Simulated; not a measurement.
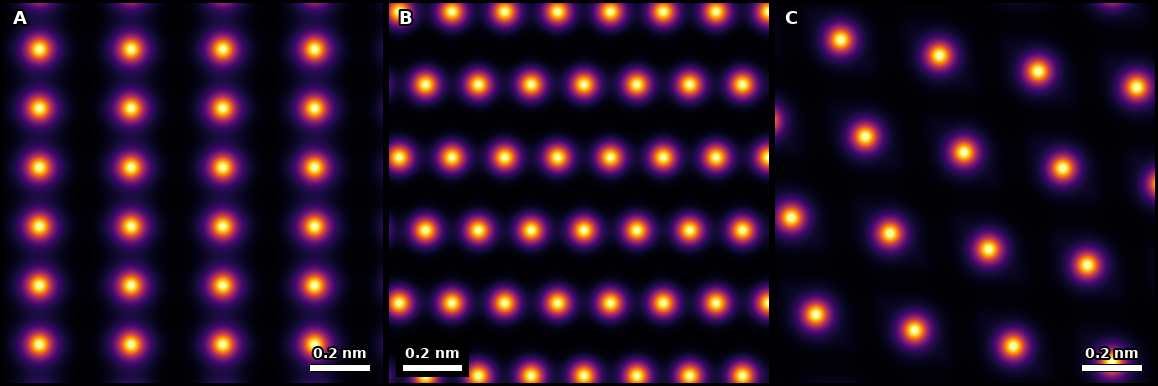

Three views of ThH2 (I4/mmm, No. 139) along different zone axes. Simulated as the projected potential of neutral atoms (B = 0.5 Å²) blurred by a 0.50 Å probe, the thin-sample limit of integrated differential phase contrast. Atomic positions: coordinates from a relaxation at fixed volume with the program, DFT PBE, spin-orbit coupling, plane waves, PAW.

```
Th H
1.0
     4.04120    0.00000    0.00000
     0.00000    4.04120    0.00000
     0.00000    0.00000    4.98350
Th H
2 4
Direct
  0.00000 0.00000 0.00000
  0.50000 0.50000 0.50000
  0.00000 0.50000 0.25000
  0.50000 0.00000 0.25000
  0.50000 0.00000 0.75000
  0.00000 0.50000 0.75000
```

> Match the panels to the zone axes [101], [111] and [210].

A is [101]: projected cell 2.02 × 3.14 Å, 90°, plane group p2mm. B is [210]: projected cell 1.81 × 2.65 Å, 110°, plane group c2mm. C is [111]: projected cell 3.42 × 3.42 Å, 113°, plane group c2mm.

Cost: a run of the PBE fixed-volume relaxation with spin-orbit coupling behind this (3 atoms in its input) took 29 s on 4 threads of Arm Neoverse N1, with a peak memory of 0.67 GiB. The host was shared, so the time is rough. The program was a development build.
